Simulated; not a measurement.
Run report: Ti$_{12}$H, nudged elastic band (part 1 of 2)

- system: Ti$_{12}$H (defect cell, 13 atoms in the cell)
- method: DFT PBE, scalar-relativistic, plane waves, PAW, no spin polarisation

It belongs to a series of runs on one base structure; here: band between the two ends. Figures and captions count atoms from 1; the log counts them from 0 in places.

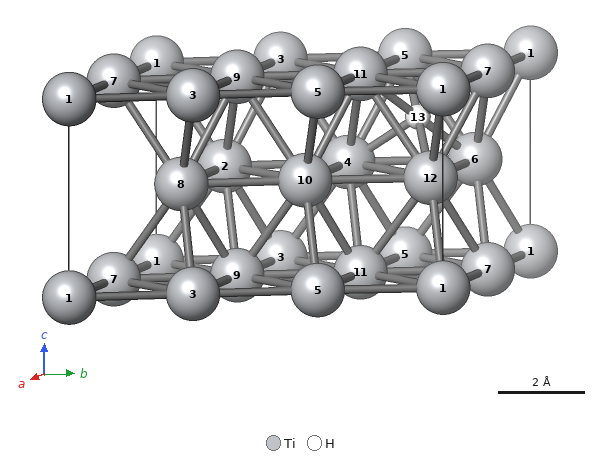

Figure 1. The starting structure (ball-and-stick view of the cell of the calculation, seen slightly off an axis; atoms are numbered from 1 in the order of the input). An atom can appear more than once, as a periodic image.

## Results in brief

```json
{"quantity": "outcome", "value": "converged"}
{"quantity": "highest image above the start", "value": "0.661 eV"}
{"quantity": "highest image above the end", "value": "0.662 eV"}
{"quantity": "electrons treated", "value": "145"}
{"quantity": "hardware", "value": "4 threads of INTEL XEON PLATINUM @ 2.10GHz (Emerald Rapids), 24 GiB of memory available, shared host"}
{"quantity": "wall time", "value": "5.3 min (CPU time 19 min)"}
{"quantity": "peak memory", "value": "2.5 GiB"}
```

## The input
```yaml
crystal:
  lattice:
    - [5.9, 0.0, 0.0]
    - [-4.425, 7.664325, 0.0]
    - [0.0, 0.0, 4.6846]
  atoms:
    - { symbol: Ti, position: [0.00118966, 0.00160258, -0.00178981] }
    - { symbol: Ti, position: [0.16587019, 0.22164858, 0.49618055] }
    - { symbol: Ti, position: [-0.00180753, 0.33178513, 0.00013352] }
    - { symbol: Ti, position: [0.16407947, 0.55181356, 0.49989914] }
    - { symbol: Ti, position: [-0.00758921, 0.66392406, 0.00133207] }
    - { symbol: Ti, position: [0.16369516, 0.89122177, 0.49784949] }
    - { symbol: Ti, position: [0.50295404, 0.00418423, -0.0009074] }
    - { symbol: Ti, position: [0.66827494, 0.22368039, 0.49837665] }
    - { symbol: Ti, position: [0.50078081, 0.33377749, 0.00230099] }
    - { symbol: Ti, position: [0.66521458, 0.55371609, 0.50015094] }
    - { symbol: Ti, position: [0.50343682, 0.66401425, 0.00105557] }
    - { symbol: Ti, position: [0.67323713, 0.89124467, 0.49755893] }
    - { symbol: H, position: [0.33311783, 0.77755949, 0.74831977] }
basis:
  ecutwfc: 420.0
kpoints:
  mp_grid: { grid: [4, 3, 5] }
hamiltonian:
  xc: pbe
scf:
  occupations: { method: fermi_dirac, width: 0.15 }
  lower_state_search: "off"
neb:
  images: 3
  f_tol: 0.05
  initial_path: linear
  max_iterations: 80
  spring: 2.0
  final_atoms:
    - { symbol: Ti, position: [0.00083971, 0.00158437, 0.00100176] }
    - { symbol: Ti, position: [0.165501, 0.22157328, 0.50302457] }
    - { symbol: Ti, position: [-0.00210338, 0.33170651, -0.00092997] }
    - { symbol: Ti, position: [0.16355304, 0.55154704, 0.49952766] }
    - { symbol: Ti, position: [-0.00723088, 0.66406186, -0.00174449] }
    - { symbol: Ti, position: [0.16313093, 0.89124873, 0.50156982] }
    - { symbol: Ti, position: [0.50244998, 0.003928, 0.00033364] }
    - { symbol: Ti, position: [0.66797807, 0.22360258, 0.50083593] }
    - { symbol: Ti, position: [0.50039629, 0.33368977, -0.00308822] }
    - { symbol: Ti, position: [0.66485258, 0.55370398, 0.49904603] }
    - { symbol: Ti, position: [0.50285486, 0.6640375, -0.00166664] }
    - { symbol: Ti, position: [0.67363166, 0.89139422, 0.50207922] }
    - { symbol: H, position: [0.3318259, 0.77735828, 0.24998335] }
  order_check: true
```

Run as:
```bash
dft run input.yaml --threads 4 --pin off --max-ram 10240MiB --backend cpu --events-out ev --progress --plain --runs-dir out
```

## The program's output
```
Warning: neb: disabling space-group detection — the band's intermediate images generally break the endpoint symmetry, so no spatial operation reduces the k-mesh or symmetrises the density, except that a semilocal band can use its path's symmetry ahead of convergence; time reversal is kept, so that k and −k are solved as one point where they differ and the mesh holds both, and exact exchange and, on two spinor components, a DFT+U term hold to it where the run has them: on two components no moment then forms, and a state that bears one, which a typed moment (crystal.atoms[].spin; refused beside efield: under a hybrid functional) reaches, can lie lower, under hf by electronvolts; crystal.symmetry.detect: false (a key that needs symmetry detection or time reversal refuses this as the deck is read) with time_reversal: false beside it drops time reversal too
band count auto-derived: 99 (N_el = 145.0; filled up to band 73; 87 by the electrons, moments and atoms)
Engine: dft, x86_64-unknown-linux-gnu
Pseudopotentials: kind: paw
Pseudopotential: Ti, paw, valence charge 12, recommended cutoff 420 eV (normal), Ti.paw
Pseudopotential: H, paw, valence charge 1, recommended cutoff 420 eV (normal), H.paw
Functional definition: PBE
  parameter kappa = 0.804
  parameter beta = 0.06672455060314922
  exchange = pbe_x(kappa = kappa, mu = beta*pi^2/3)
  correlation = pbe_c(beta = beta)
parallel-image band execution: 3 concurrent image workers
NEB image 0
Crystal: 13 atoms, lattice volume = 211.835 Å³
Basis set: ecut = 420 eV, 4161 PW (Γ), exchange–correlation on 80×120×64 points (8 copies of the dense FFT grid, shifted against one another)
Bands: 99, of which v1, the nominal top of the filled ones, is band 73 counted from 1 (72 counted from 0)
Symmetry: 1 space group operations
k-points: 31 of 60 (time reversal used)
Non-local potential: Ti, projectors of the file, l = 0: 3, l = 1: 2, l = 2: 3, l = 3: 1
Non-local potential: H, projectors of the file, l = 0: 2, l = 1: 1
PAW form: soft (Blöchl's): semilocal exchange-correlation on the pseudo side does not see the compensation charge
PAW one-centre angular grid: Ti, 590 points (default); XC on 64 Gauss nodes
PAW one-centre angular grid: H, 110 points (default); XC on 64 Gauss nodes
Initial density: superposition of atomic densities (neutral atoms: chi_scale 0, normalization atom), corrected by the library's trained network
Initial wavefunctions: pseudopotential atomic-orbital guess
Functional: x = pbe(κ = 0.804, μ = 0.2195149727645171), c = pbe(β = 0.06672455060314922)
SCF iter   1: F=—  HF=-30012.890840 eV  |F-HF|=—  |Δ(HF+E_count)|=         —  Δρ=4.89e-3  dr2=8.38e-2  ethr=1.77e-3  ⟨swp⟩=5.4  Hψ=11611  notcnv=0
preconditioner: auto → Kerker (q_TF=auto, 2.561 Å⁻¹)  [metal: Δε(μ)=0.006 eV  Ē_g=3.069 eV  σ=0.150 eV  W_gap=0.01  n_scr=64 (ndim 8)  ℏωp=17.9 eV  f_vac=0.000  D(μ)=15.81/eV (n_scr^D=190)]
SCF iter   2: F=—  HF=-30012.888475 eV  |F-HF|=—  |Δ(HF+E_count)|=   2.36e-3  Δρ=2.41e-3  dr2=1.94e-2  ethr=5.78e-5  ⟨swp⟩=1.4  Hψ=3549  notcnv=0
SCF iter   3: F=—  HF=-30012.888890 eV  |F-HF|=—  |Δ(HF+E_count)|=   4.15e-4  Δρ=4.73e-4  dr2=4.82e-4  ethr=1.34e-5  ⟨swp⟩=1.5  Hψ=3230  notcnv=0
SCF iter   4: F=—  HF=-30012.888875 eV  |F-HF|=—  |Δ(HF+E_count)|=   1.46e-5  Δρ=1.50e-4  dr2=5.45e-5  ethr=3.32e-7  ⟨swp⟩=2.0  Hψ=4040  notcnv=0
SCF iter   5: F=—  HF=-30012.889033 eV  |F-HF|=—  |Δ(HF+E_count)|=   1.58e-4  Δρ=3.44e-5  dr2=2.06e-6  ethr=3.76e-8  ⟨swp⟩=2.4  Hψ=4982  notcnv=0
SCF iter   6: F=—  HF=-30012.889034 eV  |F-HF|=—  |Δ(HF+E_count)|=   1.80e-7  Δρ=8.49e-6  dr2=1.23e-7  ethr=1.42e-9  ⟨swp⟩=2.0  Hψ=3977  notcnv=0
SCF iter   7: F=-30012.889034 eV  HF=-30012.889034 eV  |F-HF|=5.26e-9  |Δ(HF+E_count)|=   1.10e-8  Δρ=1.69e-6  dr2=7.91e-9  ethr=6.90e-11  ⟨swp⟩=3.9  Hψ=8066  notcnv=0
SCF 1 converged in 7 iterations: F = -30012.889034 eV  dr2 = 7.91e-9
  greatest PAW one-centre occupation: 0.999 electrons in one spin orbital (limit 2), on the Ti atom at site 9 (counted from 0), in its partial waves of l = 0
NSCF: frozen V_eff on 31 k-points
NEB image 4
SCF iter   1: F=—  HF=-30012.891045 eV  |F-HF|=—  |Δ(HF+E_count)|=         —  Δρ=4.89e-3  dr2=8.38e-2  ethr=1.77e-3  ⟨swp⟩=5.3  Hψ=11581  notcnv=0
SCF iter   2: F=—  HF=-30012.888556 eV  |F-HF|=—  |Δ(HF+E_count)|=   2.49e-3  Δρ=2.41e-3  dr2=1.94e-2  ethr=5.78e-5  ⟨swp⟩=1.4  Hψ=3550  notcnv=0
SCF iter   3: F=—  HF=-30012.888971 eV  |F-HF|=—  |Δ(HF+E_count)|=   4.15e-4  Δρ=4.73e-4  dr2=4.82e-4  ethr=1.34e-5  ⟨swp⟩=1.5  Hψ=3231  notcnv=0
SCF iter   4: F=—  HF=-30012.888955 eV  |F-HF|=—  |Δ(HF+E_count)|=   1.64e-5  Δρ=1.50e-4  dr2=5.39e-5  ethr=3.32e-7  ⟨swp⟩=2.0  Hψ=4055  notcnv=0
SCF iter   5: F=—  HF=-30012.889121 eV  |F-HF|=—  |Δ(HF+E_count)|=   1.66e-4  Δρ=3.44e-5  dr2=2.07e-6  ethr=3.72e-8  ⟨swp⟩=2.4  Hψ=5063  notcnv=0
SCF iter   6: F=—  HF=-30012.889121 eV  |F-HF|=—  |Δ(HF+E_count)|=   1.79e-7  Δρ=8.44e-6  dr2=1.21e-7  ethr=1.43e-9  ⟨swp⟩=2.0  Hψ=3916  notcnv=0
SCF iter   7: F=-30012.889121 eV  HF=-30012.889121 eV  |F-HF|=5.14e-9  |Δ(HF+E_count)|=   1.12e-8  Δρ=1.67e-6  dr2=7.78e-9  ethr=6.90e-11  ⟨swp⟩=3.9  Hψ=8067  notcnv=0
SCF 2 converged in 7 iterations: F = -30012.889121 eV  dr2 = 7.78e-9
  greatest PAW one-centre occupation: 0.999 electrons in one spin orbital (limit 2), on the Ti atom at site 0 (counted from 0), in its partial waves of l = 0
NSCF: frozen V_eff on 31 k-points
NEB end point (image 0): max|allowed force component| = 1.895e-2 eV/Å (the criterion of neb.relax_end_points is 1.000e-2)
NEB end point (image 4): max|allowed force component| = 2.016e-2 eV/Å (the criterion of neb.relax_end_points is 1.000e-2)
NEB image 1
SCF iter   1: F=—  HF=-30012.493642 eV  |F-HF|=—  |Δ(HF+E_count)|=         —  Δρ=5.40e-3  dr2=8.07e-2  ethr=1.77e-3  ⟨swp⟩=5.2  Hψ=11607  notcnv=0
preconditioner: auto → Kerker (q_TF=auto, 2.561 Å⁻¹)  [metal: Δε(μ)=0.007 eV  Ē_g=3.059 eV  σ=0.150 eV  W_gap=0.01  n_scr=64 (ndim 8)  ℏωp=17.9 eV  f_vac=0.000  D(μ)=15.60/eV (n_scr^D=186)]
SCF iter   2: F=—  HF=-30012.491740 eV  |F-HF|=—  |Δ(HF+E_count)|=   1.90e-3  Δρ=2.84e-3  dr2=1.98e-2  ethr=5.57e-5  ⟨swp⟩=1.6  Hψ=3566  notcnv=0
SCF iter   3: F=—  HF=-30012.491797 eV  |F-HF|=—  |Δ(HF+E_count)|=   5.65e-5  Δρ=5.26e-4  dr2=5.50e-4  ethr=1.36e-5  ⟨swp⟩=2.0  Hψ=3655  notcnv=0
SCF iter   4: F=—  HF=-30012.491749 eV  |F-HF|=—  |Δ(HF+E_count)|=   4.77e-5  Δρ=1.82e-4  dr2=8.26e-5  ethr=3.79e-7  ⟨swp⟩=2.5  Hψ=5290  notcnv=0
SCF iter   5: F=—  HF=-30012.491931 eV  |F-HF|=—  |Δ(HF+E_count)|=   1.82e-4  Δρ=3.65e-5  dr2=2.92e-6  ethr=5.70e-8  ⟨swp⟩=2.0  Hψ=3859  notcnv=0
SCF iter   6: F=—  HF=-30012.491931 eV  |F-HF|=—  |Δ(HF+E_count)|=   1.80e-7  Δρ=1.00e-5  dr2=2.09e-7  ethr=2.02e-9  ⟨swp⟩=2.0  Hψ=4116  notcnv=0
SCF iter   7: F=-30012.491931 eV  HF=-30012.491931 eV  |F-HF|=6.28e-9  |Δ(HF+E_count)|=   1.57e-8  Δρ=2.33e-6  dr2=1.14e-8  ethr=6.90e-11  ⟨swp⟩=4.0  Hψ=8746  notcnv=0
[...]
NEB image 2
preconditioner: auto → Kerker (q_TF=auto, 2.561 Å⁻¹)  [metal: Δε(μ)=0.020 eV  Ē_g=3.052 eV  σ=0.150 eV  W_gap=0.03  n_scr=64 (ndim 8)  ℏωp=17.9 eV  f_vac=0.000  D(μ)=15.03/eV (n_scr^D=168)]
NEB image 3
preconditioner: auto → Kerker (q_TF=auto, 2.561 Å⁻¹)  [metal: Δε(μ)=0.006 eV  Ē_g=3.059 eV  σ=0.150 eV  W_gap=0.01  n_scr=64 (ndim 8)  ℏωp=17.9 eV  f_vac=0.000  D(μ)=15.61/eV (n_scr^D=186)]
NEB iter   1: max|band force component| = 3.905e-1 eV/Å  barrier→ = 0.6949 eV  barrier← = 0.6949 eV  CI = image 2  Δτ_max = 0.0908 Å  (35 SCF iters)
NEB image 1
Initial density: handed on by an earlier stage of this run
Initial wavefunctions: those handed on with the density
preconditioner: auto → Kerker (q_TF=auto, 2.561 Å⁻¹)  [metal: Δε(μ)=0.013 eV  Ē_g=3.056 eV  σ=0.150 eV  W_gap=0.02  n_scr=64 (ndim 8)  ℏωp=17.9 eV  f_vac=0.000  D(μ)=15.60/eV (n_scr^D=186)]
NEB image 2
preconditioner: auto → Kerker (q_TF=auto, 2.561 Å⁻¹)  [metal: Δε(μ)=0.024 eV  Ē_g=3.048 eV  σ=0.150 eV  W_gap=0.04  n_scr=64 (ndim 8)  ℏωp=17.9 eV  f_vac=0.000  D(μ)=15.12/eV (n_scr^D=168)]
NEB image 3
preconditioner: auto → Kerker (q_TF=auto, 2.561 Å⁻¹)  [metal: Δε(μ)=0.012 eV  Ē_g=3.056 eV  σ=0.150 eV  W_gap=0.02  n_scr=64 (ndim 8)  ℏωp=17.9 eV  f_vac=0.000  D(μ)=15.60/eV (n_scr^D=186)]
NEB iter   2: max|band force component| = 3.200e-1 eV/Å  barrier→ = 0.6839 eV  barrier← = 0.6840 eV  CI = image 2  Δτ_max = 0.0476 Å  (22 SCF iters)
NEB image 1
preconditioner: auto → Kerker (q_TF=auto, 2.561 Å⁻¹)  [metal: Δε(μ)=0.013 eV  Ē_g=3.058 eV  σ=0.150 eV  W_gap=0.02  n_scr=64 (ndim 8)  ℏωp=17.9 eV  f_vac=0.000  D(μ)=15.59/eV (n_scr^D=186)]
NEB image 2
preconditioner: auto → Kerker (q_TF=auto, 2.561 Å⁻¹)  [metal: Δε(μ)=0.044 eV  Ē_g=3.050 eV  σ=0.150 eV  W_gap=0.07  n_scr=64 (ndim 8)  ℏωp=17.9 eV  f_vac=0.000  D(μ)=14.93/eV (n_scr^D=164)]
NEB image 3
preconditioner: auto → Kerker (q_TF=auto, 2.561 Å⁻¹)  [metal: Δε(μ)=0.014 eV  Ē_g=3.059 eV  σ=0.150 eV  W_gap=0.02  n_scr=64 (ndim 8)  ℏωp=17.9 eV  f_vac=0.000  D(μ)=15.60/eV (n_scr^D=186)]
NEB image 1
NSCF: frozen V_eff on 31 k-points
NEB image 3
NSCF: frozen V_eff on 31 k-points
NEB image 2
NSCF: frozen V_eff on 31 k-points
the band table was solved once a step of the walk had ended and its energy, with any forces and stress, was formed, with the checks that follow a solve (12402 applications of the Hamiltonian). They found nothing against the state; the energy, forces and stress were not computed again (output.eigenvalues in the input reference)
NEB image 2, as the band closes
preconditioner: auto → Kerker (q_TF=auto, 2.561 Å⁻¹)  [metal: Δε(μ)=0.041 eV  Ē_g=3.048 eV  σ=0.150 eV  W_gap=0.07  n_scr=64 (ndim 8)  ℏωp=17.9 eV  f_vac=0.000  D(μ)=14.94/eV (n_scr^D=164)]
NEB point 1 about image 2
preconditioner: auto → Kerker (q_TF=auto, 2.561 Å⁻¹)  [metal: Δε(μ)=0.038 eV  Ē_g=3.048 eV  σ=0.150 eV  W_gap=0.06  n_scr=64 (ndim 8)  ℏωp=17.9 eV  f_vac=0.000  D(μ)=14.95/eV (n_scr^D=168)]
NEB point 2 about image 2
NEB point 3 about image 2
preconditioner: auto → Kerker (q_TF=auto, 2.561 Å⁻¹)  [metal: Δε(μ)=0.024 eV  Ē_g=3.048 eV  σ=0.150 eV  W_gap=0.04  n_scr=64 (ndim 8)  ℏωp=17.9 eV  f_vac=0.000  D(μ)=15.05/eV (n_scr^D=168)]
NEB point 4 about image 2
preconditioner: auto → Kerker (q_TF=auto, 2.561 Å⁻¹)  [metal: Δε(μ)=0.040 eV  Ē_g=3.048 eV  σ=0.150 eV  W_gap=0.07  n_scr=64 (ndim 8)  ℏωp=17.9 eV  f_vac=0.000  D(μ)=14.97/eV (n_scr^D=168)]
NEB point 5 about image 2
preconditioner: auto → Kerker (q_TF=auto, 2.561 Å⁻¹)  [metal: Δε(μ)=0.036 eV  Ē_g=3.048 eV  σ=0.150 eV  W_gap=0.06  n_scr=64 (ndim 8)  ℏωp=17.9 eV  f_vac=0.000  D(μ)=14.98/eV (n_scr^D=168)]
NEB point 6 about image 2
preconditioner: auto → Kerker (q_TF=auto, 2.561 Å⁻¹)  [metal: Δε(μ)=0.040 eV  Ē_g=3.048 eV  σ=0.150 eV  W_gap=0.07  n_scr=64 (ndim 8)  ℏωp=17.9 eV  f_vac=0.000  D(μ)=14.99/eV (n_scr^D=168)]
NEB point 7 about image 2
preconditioner: auto → Kerker (q_TF=auto, 2.561 Å⁻¹)  [metal: Δε(μ)=0.038 eV  Ē_g=3.049 eV  σ=0.150 eV  W_gap=0.06  n_scr=64 (ndim 8)  ℏωp=17.9 eV  f_vac=0.000  D(μ)=14.96/eV (n_scr^D=168)]
NEB point 8 about image 2
preconditioner: auto → Kerker (q_TF=auto, 2.561 Å⁻¹)  [metal: Δε(μ)=0.037 eV  Ē_g=3.048 eV  σ=0.150 eV  W_gap=0.06  n_scr=64 (ndim 8)  ℏωp=17.9 eV  f_vac=0.000  D(μ)=15.06/eV (n_scr^D=168)]
NEB point 9 about image 2
preconditioner: auto → Kerker (q_TF=auto, 2.561 Å⁻¹)  [metal: Δε(μ)=0.042 eV  Ē_g=3.048 eV  σ=0.150 eV  W_gap=0.07  n_scr=64 (ndim 8)  ℏωp=17.9 eV  f_vac=0.000  D(μ)=14.99/eV (n_scr^D=168)]
NEB point 10 about image 2
preconditioner: auto → Kerker (q_TF=auto, 2.561 Å⁻¹)  [metal: Δε(μ)=0.045 eV  Ē_g=3.048 eV  σ=0.150 eV  W_gap=0.08  n_scr=64 (ndim 8)  ℏωp=17.9 eV  f_vac=0.000  D(μ)=14.97/eV (n_scr^D=168)]
NEB point 11 about image 2
preconditioner: auto → Kerker (q_TF=auto, 2.561 Å⁻¹)  [metal: Δε(μ)=0.047 eV  Ē_g=3.049 eV  σ=0.150 eV  W_gap=0.08  n_scr=64 (ndim 8)  ℏωp=17.9 eV  f_vac=0.000  D(μ)=15.01/eV (n_scr^D=168)]
NEB point 12 about image 2
preconditioner: auto → Kerker (q_TF=auto, 2.561 Å⁻¹)  [metal: Δε(μ)=0.030 eV  Ē_g=3.048 eV  σ=0.150 eV  W_gap=0.05  n_scr=64 (ndim 8)  ℏωp=17.9 eV  f_vac=0.000  D(μ)=15.00/eV (n_scr^D=168)]
NEB point 13 about image 2
preconditioner: auto → Kerker (q_TF=auto, 2.561 Å⁻¹)  [metal: Δε(μ)=0.044 eV  Ē_g=3.048 eV  σ=0.150 eV  W_gap=0.07  n_scr=64 (ndim 8)  ℏωp=17.9 eV  f_vac=0.000  D(μ)=14.99/eV (n_scr^D=168)]
NEB point 14 about image 2
preconditioner: auto → Kerker (q_TF=auto, 2.561 Å⁻¹)  [metal: Δε(μ)=0.043 eV  Ē_g=3.049 eV  σ=0.150 eV  W_gap=0.07  n_scr=64 (ndim 8)  ℏωp=17.9 eV  f_vac=0.000  D(μ)=15.02/eV (n_scr^D=168)]
NEB point 15 about image 2
preconditioner: auto → Kerker (q_TF=auto, 2.561 Å⁻¹)  [metal: Δε(μ)=0.031 eV  Ē_g=3.048 eV  σ=0.150 eV  W_gap=0.05  n_scr=64 (ndim 8)  ℏωp=17.9 eV  f_vac=0.000  D(μ)=15.04/eV (n_scr^D=168)]
NEB point between images 0 and 1
preconditioner: auto → Kerker (q_TF=auto, 2.561 Å⁻¹)  [metal: Δε(μ)=0.004 eV  Ē_g=3.063 eV  σ=0.150 eV  W_gap=0.01  n_scr=64 (ndim 8)  ℏωp=17.9 eV  f_vac=0.000  D(μ)=15.89/eV (n_scr^D=190)]
NEB point between images 1 and 2
preconditioner: auto → Kerker (q_TF=auto, 2.561 Å⁻¹)  [metal: Δε(μ)=0.017 eV  Ē_g=3.057 eV  σ=0.150 eV  W_gap=0.03  n_scr=64 (ndim 8)  ℏωp=17.9 eV  f_vac=0.000  D(μ)=15.11/eV (n_scr^D=168)]
NEB point between images 2 and 3
preconditioner: auto → Kerker (q_TF=auto, 2.561 Å⁻¹)  [metal: Δε(μ)=0.009 eV  Ē_g=3.046 eV  σ=0.150 eV  W_gap=0.02  n_scr=64 (ndim 8)  ℏωp=17.9 eV  f_vac=0.000  D(μ)=15.27/eV (n_scr^D=168)]
NEB point between images 3 and 4
NEB point between images 1 and 2
preconditioner: auto → Kerker (q_TF=auto, 2.561 Å⁻¹)  [metal: Δε(μ)=0.020 eV  Ē_g=3.055 eV  σ=0.150 eV  W_gap=0.03  n_scr=64 (ndim 8)  ℏωp=17.9 eV  f_vac=0.000  D(μ)=15.33/eV (n_scr^D=172)]
NEB point between images 1 and 2
preconditioner: auto → Kerker (q_TF=auto, 2.561 Å⁻¹)  [metal: Δε(μ)=0.012 eV  Ē_g=3.058 eV  σ=0.150 eV  W_gap=0.02  n_scr=64 (ndim 8)  ℏωp=17.9 eV  f_vac=0.000  D(μ)=14.91/eV (n_scr^D=164)]
NEB point between images 2 and 3
preconditioner: auto → Kerker (q_TF=auto, 2.561 Å⁻¹)  [metal: Δε(μ)=0.013 eV  Ē_g=3.045 eV  σ=0.150 eV  W_gap=0.02  n_scr=64 (ndim 8)  ℏωp=17.9 eV  f_vac=0.000  D(μ)=15.07/eV (n_scr^D=168)]
NEB point between images 2 and 3
preconditioner: auto → Kerker (q_TF=auto, 2.561 Å⁻¹)  [metal: Δε(μ)=0.014 eV  Ē_g=3.049 eV  σ=0.150 eV  W_gap=0.02  n_scr=64 (ndim 8)  ℏωp=17.9 eV  f_vac=0.000  D(μ)=15.49/eV (n_scr^D=172)]
NEB iter   3: max|band force component| = 2.735e-2 eV/Å  barrier→ = 0.6615 eV  barrier← = 0.6616 eV  CI = image 2  Δτ_max = 0.0000 Å  (196 SCF iters)
```
